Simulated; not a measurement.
Geometry relaxation, with input and output: Gd (part 2 of 2)

Continued. System: Gd (2 atoms in the cell). Method: DFT, PBE, PAW with the program's default frozen-core files, scalar-relativistic, spin-polarised; cutoff 420 eV, 12×12×7 k-mesh, Fermi–Dirac smearing of 0.05 eV, collinear spins. Its volume is 0.80 times that of the source entry. It belongs to a series of runs on one base structure; here: shape and atoms relaxed at 0.8 of the volume.

Geometry of the input (Å; fractional positions):
```
3.3853  0.0000  0.0000
-1.6927  2.9318  0.0000
0.0000  0.0000  5.4215
Gd 0.3333  0.6667  0.2500
Gd 0.6667  0.3333  0.7500
```

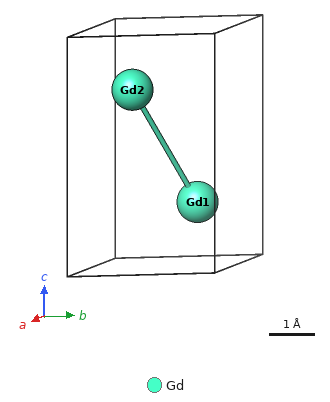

Figure 1. The geometry at step 2 of the log (ball-and-stick view of the cell of the calculation, seen slightly off an axis; atoms are numbered from 1 in the order of the input).

```
basis re-selected at this cell: Δ(F+E_penalty+E_count) = +2.596e-6 eV, ΔP = +0.002 GPa vs the last step (what re-selecting the basis moved, of the pressure what is left beyond the Pulay correction that the steps carried, after the strain that the cell walked since its last selection, with what the two solves' SCF thresholds leave and, on support functions, any second-order correction that the steps lacked; it is no measure of the basis error at this ecutwfc). This SCF's stress stands 6.18e-2 GPa from its target on what of the cell is left free (relax.cell.stress_tol is 1.10e-1 GPa) and its largest allowed force component is 8.67e-18 eV/Å (relax.f_tol is 5.00e-3 eV/Å): within both
SCF converged after 6 iterations
Magnetization: 14.9808 μB (25.4904 up, 10.5096 down)
Absolute magnetization: 14.9808 μB (∫|ρ↑−ρ↓|, with the PAW one-centre terms)
Spin contamination: 0.0171 ħ² per cell (⟨S²⟩ above its minimum at these occupations)
Per-site moments (μB) at R_I (Å): [(7.255856072917285, 1.38040546229375), (7.255856072917284, 1.38040546229375)]
Free energy (F): -18664.072221 eV
Harris-Foulkes:  -18664.072221 eV  (|F-HF|=7.28e-12)
Internal energy: -18664.040600 eV  (E = F + TS)
E sigma→0 (E₀):  -18664.056410 eV
Entropy (-TS):   -0.031621 eV (-15.810 meV/atom)
Fermi energy:    15.425370 eV
--- Per-component energies (eV) ---
  E_band       = 60.542859
  E_kinetic    = 814.799304
  E_local      = -3768.925235  (includes V_loc(G=0)·N_el)
  E_nonlocal   = 577.394002
  E_hartree    = 1577.264051
  E_xc         = -469.798922
  E_vxc        = -510.366494  (∫ρ·V_xc dr)
  E_paw        = -12898.064117  (= ΣΔE_a)
  E_vpaw       = -206.886713  (= ΣTr[D̂ρ^β])
  E_aug_tail   = 0.000000  (compensation charges beyond the density's cutoff)
  E_ewald      = -4496.709683
  E_smearing   = -0.031621  (= −TS)
  E_closure    = 0.000000  (closes the sum)
  Σ components = -18664.072221   (vs F -18664.072221, Δ=0.00e0)
--- Forces (eV/Å), atoms counted from 1 ---
  atom   1  Gd    -0.00000000    -0.00000000     0.00000000
  atom   2  Gd     0.00000000     0.00000000     0.00000000
  max |Σ_I F_I| component: 1.16e-18 eV/Å
--- Stress (GPa, compression-positive) ---
       10.450285       0.000000       0.000000
        0.000000      10.450285       0.000000
        0.000000       0.000000      10.543039
  P = ⅓ Tr σ = 10.4812 GPa (104.812 kbar)
--- Band table (eV; the first three rows and the last of 152) ---
  k-point 0 ↑: bands = ["-29.4928", "-29.3323", "-7.6328", "-6.4783", "-6.4783", "-6.2943", "-6.2943", "-6.2684", "10.1861", "10.9469", "10.9519", "10.9607", "11.0547", "11.0547", "11.0716", "11.0716", "11.0942", "11.0942", "11.1111", "11.1688", "11.1688", "11.2127", "11.2207", "12.6309", "16.9109", "16.9109", "17.0183", "17.4534", "17.7015", "17.7015"]
  k-point 1 ↑: bands = ["-29.4850", "-29.3404", "-7.5719", "-6.4693", "-6.4693", "-6.3441", "-6.3036", "-6.3036", "10.3695", "10.9301", "10.9536", "10.9762", "11.0355", "11.0355", "11.0782", "11.0782", "11.0990", "11.0990", "11.1061", "11.1803", "11.1803", "11.2131", "11.2203", "12.6367", "16.8219", "16.8219", "16.8704", "17.1221", "17.5617", "17.5617"]
  k-point 2 ↑: bands = ["-29.4631", "-29.3630", "-7.3982", "-6.5508", "-6.4441", "-6.4441", "-6.3294", "-6.3294", "10.8562", "10.9373", "10.9417", "11.0073", "11.0209", "11.0209", "11.0507", "11.0507", "11.0915", "11.1363", "11.1363", "11.1935", "11.1935", "11.2142", "11.2192", "12.5711", "16.4681", "16.5096", "16.7153", "16.7153", "17.2488", "17.2488"]
  k-point 75 ↓: bands = ["-26.1383", "-26.1383", "-5.0996", "-5.0996", "-4.8372", "-4.7221", "-4.1127", "-4.1127", "15.0610", "15.0839", "15.0839", "15.4148", "16.1220", "16.1220", "16.1685", "16.1685", "16.1815", "16.2147", "16.3503", "16.3503", "16.4624", "16.4624", "16.6634", "16.6653", "16.6883", "16.6883", "17.5989", "17.5989", "19.3337", "19.8670"]
--- Relaxed structure (2 steps of the walk, 2 accepted, 1 SCFs on fresh bases) ---
  F+E_penalty+E_count = -18664.07222073 eV   max|allowed force component| = 8.674e-18 eV/Å   (the final SCF, on the basis selected at the relaxed cell)
  cell:  # Å, volume = 53.8086 Å³
    - [3.3806322018508452, 2.8827353210430175e-11, -2.878327741237829e-35]
    - [-1.6903161009503878, 2.92771336764014, 1.4391638706401706e-35]
    - [-4.6095293778632554e-35, 0.0, 5.436574586479611]
  atoms:
    - { symbol: Gd, position: [0.33333333333333326, 0.6666666666666666, 0.24999999999999994] }
    - { symbol: Gd, position: [0.6666666666666665, 0.33333333333333326, 0.75] }
```

File rho_z.tsv
```
# z_ang	rho[e/angstrom^3]	rho_spin[e/angstrom^3]
# format = dft-planar-average/11
# lattice	3.380632202	0.000000000	-0.000000000
# lattice	-1.690316101	2.927713368	0.000000000
# lattice	-0.000000000	0.000000000	5.436574586
# sites	2
# site	64	-0.000000000	1.951808912	1.359143647
# site	64	1.690316101	0.975904456	4.077430940
0.000000	1.397945e-1	1.972036e-2
0.135914	1.464797e-1	2.048275e-2
0.271829	1.696700e-1	2.320975e-2
0.407743	2.190461e-1	2.953930e-2
0.543657	3.114609e-1	4.584466e-2
0.679572	4.687687e-1	9.160795e-2
0.815486	7.046072e-1	2.000413e-1
0.951401	1.000394e0	3.927765e-1
1.087315	1.295164e0	6.409657e-1
1.223229	1.510501e0	8.576347e-1
1.359144	1.588779e0	9.442393e-1
1.495058	1.510501e0	8.576347e-1
1.630972	1.295164e0	6.409657e-1
1.766887	1.000394e0	3.927765e-1
1.902801	7.046072e-1	2.000413e-1
2.038715	4.687687e-1	9.160795e-2
2.174630	3.114609e-1	4.584466e-2
2.310544	2.190461e-1	2.953930e-2
2.446459	1.696700e-1	2.320975e-2
2.582373	1.464797e-1	2.048275e-2
2.718287	1.397945e-1	1.972036e-2
2.854202	1.464797e-1	2.048275e-2
2.990116	1.696700e-1	2.320975e-2
3.126030	2.190461e-1	2.953930e-2
3.261945	3.114609e-1	4.584466e-2
3.397859	4.687687e-1	9.160795e-2
3.533773	7.046072e-1	2.000413e-1
3.669688	1.000394e0	3.927765e-1
3.805602	1.295164e0	6.409657e-1
3.941517	1.510501e0	8.576347e-1
4.077431	1.588779e0	9.442393e-1
4.213345	1.510501e0	8.576347e-1
4.349260	1.295164e0	6.409657e-1
4.485174	1.000394e0	3.927765e-1
4.621088	7.046072e-1	2.000413e-1
4.757003	4.687687e-1	9.160795e-2
4.892917	3.114609e-1	4.584466e-2
5.028831	2.190461e-1	2.953930e-2
5.164746	1.696700e-1	2.320975e-2
5.300660	1.464797e-1	2.048275e-2
```

File v_z.tsv
```
# z_ang	v_es[eV]	v_tot_up[eV]	v_tot_dn[eV]
# format = dft-planar-average/11
# xc	pbe
# density_cutoff_ev	1680
# datasets	Gd=:simpson_from_first_knot:soft
# lattice	3.380632202	0.000000000	-0.000000000
# lattice	-1.690316101	2.927713368	0.000000000
# lattice	-0.000000000	0.000000000	5.436574586
# sites	2
# site	64	-0.000000000	1.951808912	1.359143647
# site	64	1.690316101	0.975904456	4.077430940
0.000000	1.506065e1	6.389301e0	6.881045e0
0.135914	1.482789e1	6.083167e0	6.577859e0
0.271829	1.405423e1	5.053240e0	5.554716e0
0.407743	1.257535e1	3.081479e0	3.607288e0
0.543657	1.044323e1	2.427375e-1	8.111916e-1
0.679572	8.005514e0	-3.036647e0	-2.424080e0
0.815486	5.648762e0	-6.278023e0	-5.622670e0
0.951401	3.620671e0	-9.116648e0	-8.417291e0
1.087315	2.051291e0	-1.131596e1	-1.057400e1
1.223229	1.043934e0	-1.271005e1	-1.193705e1
1.359144	6.939709e-1	-1.318776e1	-1.240316e1
1.495058	1.043934e0	-1.271005e1	-1.193705e1
1.630972	2.051291e0	-1.131596e1	-1.057400e1
1.766887	3.620671e0	-9.116648e0	-8.417291e0
1.902801	5.648762e0	-6.278023e0	-5.622670e0
2.038715	8.005514e0	-3.036647e0	-2.424080e0
2.174630	1.044323e1	2.427375e-1	8.111916e-1
2.310544	1.257535e1	3.081479e0	3.607288e0
2.446459	1.405423e1	5.053240e0	5.554716e0
2.582373	1.482789e1	6.083167e0	6.577859e0
2.718287	1.506065e1	6.389301e0	6.881045e0
2.854202	1.482789e1	6.083167e0	6.577859e0
2.990116	1.405423e1	5.053240e0	5.554716e0
3.126030	1.257535e1	3.081479e0	3.607288e0
3.261945	1.044323e1	2.427375e-1	8.111916e-1
3.397859	8.005514e0	-3.036647e0	-2.424080e0
3.533773	5.648762e0	-6.278023e0	-5.622670e0
3.669688	3.620671e0	-9.116648e0	-8.417291e0
3.805602	2.051291e0	-1.131596e1	-1.057400e1
3.941517	1.043934e0	-1.271005e1	-1.193705e1
4.077431	6.939709e-1	-1.318776e1	-1.240316e1
4.213345	1.043934e0	-1.271005e1	-1.193705e1
4.349260	2.051291e0	-1.131596e1	-1.057400e1
4.485174	3.620671e0	-9.116648e0	-8.417291e0
4.621088	5.648762e0	-6.278023e0	-5.622670e0
4.757003	8.005514e0	-3.036647e0	-2.424080e0
4.892917	1.044323e1	2.427375e-1	8.111916e-1
5.028831	1.257535e1	3.081479e0	3.607288e0
5.164746	1.405423e1	5.053240e0	5.554716e0
5.300660	1.482789e1	6.083167e0	6.577859e0
```

Trajectory as extended XYZ (Å, eV, eV/Å), 3 frames, from step=1 to step=3
```
2
Lattice="3.3853 0.0000 0.0000 -1.6927 2.9318 0.0000 0.0000 0.0000 5.4215" Properties=species:S:1:pos:R:3:forces:R:3 step=1 energy=-18664.07201 pressure_GPa=10.49
Gd    0.0000    1.9545    1.3554    0.0000   0.0000   0.0000
Gd    1.6927    0.9773    4.0661    0.0000   0.0000   0.0000
2
Lattice="3.3806 0.0000 0.0000 -1.6903 2.9277 0.0000 0.0000 0.0000 5.4366" Properties=species:S:1:pos:R:3:forces:R:3 step=2 energy=-18664.07222 pressure_GPa=10.48
Gd    0.0000    1.9518    1.3591    0.0000   0.0000   0.0000
Gd    1.6903    0.9759    4.0774    0.0000   0.0000   0.0000
2
Lattice="3.3806 0.0000 0.0000 -1.6903 2.9277 0.0000 0.0000 0.0000 5.4366" Properties=species:S:1:pos:R:3:forces:R:3 step=3 energy=-18664.07222 pressure_GPa=10.48
Gd    0.0000    1.9518    1.3591    0.0000   0.0000   0.0000
Gd    1.6903    0.9759    4.0774    0.0000   0.0000   0.0000
```

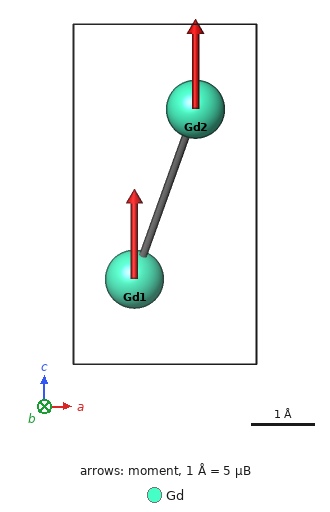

Figure 2. Magnetic moments of the sites as red arrows (ball-and-stick view of the cell of the calculation, along the b axis; atoms are numbered from 1 in the order of the input); small moments hardly show. The run is collinear, so the axis drawn is arbitrary. Site moments: Gd1, Gd2 (7.26 μB). They are counted near the atoms and needn't add up to the moment of the cell.

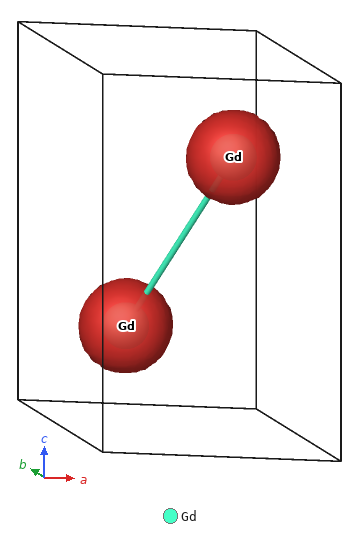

Figure 3. Isosurface of the magnetisation density (up minus down) at +1.5 e/Å³ (red), seen slightly off an axis. Sticks mark near contacts. The outline is the cell set on symmetry axes. The cell of the calculation (2 atoms) carries 15.0 μB net. The plotted fields are those of the smooth pseudo-waves, so they aren't physical inside the PAW spheres.

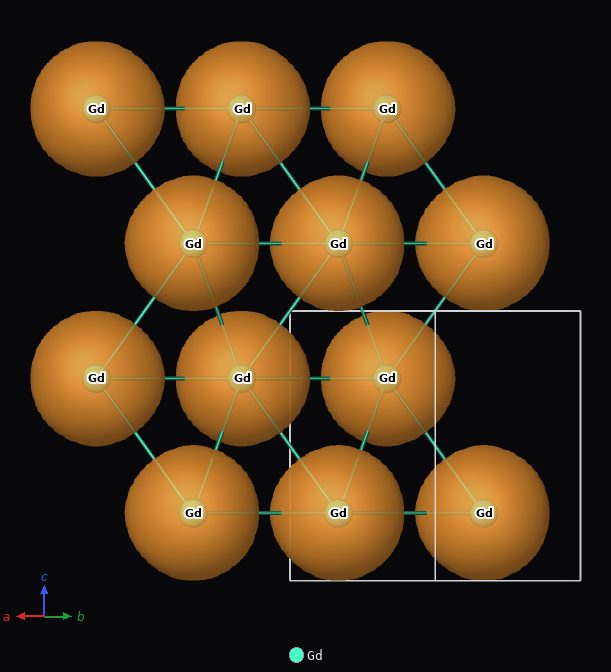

Figure 4. Isosurface of the valence pseudo-density at 0.2 e/Å³ (orange), seen along [110]. Sticks mark near contacts. The outline is the cell set on symmetry axes. At this value the density breaks into separate islands; it holds about 85 % of the electrons treated as valence (semicore included). It is pinched off along the Gd–Gd (3.35 Å) contacts. On the grid the lowest density along these lines, outside the cores, is 0.13 e/Å³ (Gd–Gd, 3.35 Å).

Time and hardware: the run behind this (2 atoms in its input) took 41 s on one thread of Arm Neoverse V2, with a peak memory of 0.47 GiB. Launch command: `dft run input.yaml --threads 1 --pin off --max-ram 3072MiB --backend cpu --events-out ev --progress --plain --runs-dir out`. The host was shared, and the program was a development build.
